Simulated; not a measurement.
The input:

```
crystal:
  lattice:
    - [4.02387785, 0.0, 0.0]
    - [0.0, 4.02387785, 0.0]
    - [0.0, 0.0, 4.02387785]
  atoms:
    - { symbol: In, position: [0.0, 0.0, 0.0] }
    - { symbol: Mn, position: [0.0, 0.5, 0.5], spin: 4.5, spin_axis: [1.0, 0.0, 0.0] }
    - { symbol: Mn, position: [0.5, 0.0, 0.5], spin: 4.5, spin_axis: [1.0, 0.0, 0.0] }
    - { symbol: Mn, position: [0.5, 0.5, 0.0], spin: 4.5, spin_axis: [1.0, 0.0, 0.0] }
    - { symbol: "N", position: [0.5, 0.5, 0.5] }
kpoints:
  mp_grid: { grid: [6, 6, 6], shift: [0, 0, 0] }
magnetization:
  noncollinear: true
  spin_orbit: true
scf:
  occupations: { method: fermi_dirac }
  lower_state_search: "off"
  max_iter: 200
hamiltonian:
  pseudopotentials: { kind: paw_fr }
  xc: pbesol
basis:
  ecutwfc: 420
  fft_grid_basis: typed
output:
  forces: true
  stress: true
  eigenvalues: true
  bader: true
  populations: true
  elf: true
  write_potential: true
  volumetric_format: npy
  dos:
    e_range: [-12, 8]
    de: 0.05
    projected: { site_lists: { In: [In], Mn: [Mn], "N": ["N"] } }
    method: { smearing: { sigma: 0.1, scheme: gaussian } }
checkpoint:
  read: saved_state
```

What Bader charges does it give?

The Bader charges are Mn +0.56 e, In −0.17 e and N −1.52 e. Summed over the cell, Mn gives up most (1.7 e) and N takes most (1.5 e).

This magnetic state lies 35 meV an atom above the lowest one found. The run is magnetic, with a net spin moment of 8.1 μB a cell, so time reversal doesn't pair the spinor levels. The structure was built from a prototype or by substitution, so it need not be a known phase. The cell is at −11 GPa in this functional.

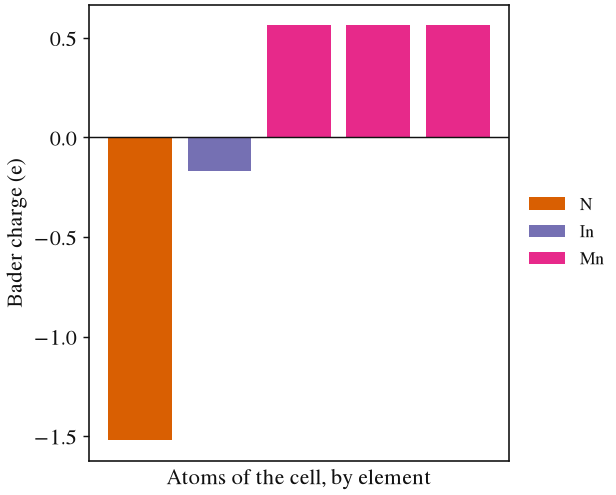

Bader charges of the atoms (positive: electrons lost).

Timing: the run behind this (5 atoms in its input) took 90 s of wall time on 2 threads (processor not recorded). The program was a development build.
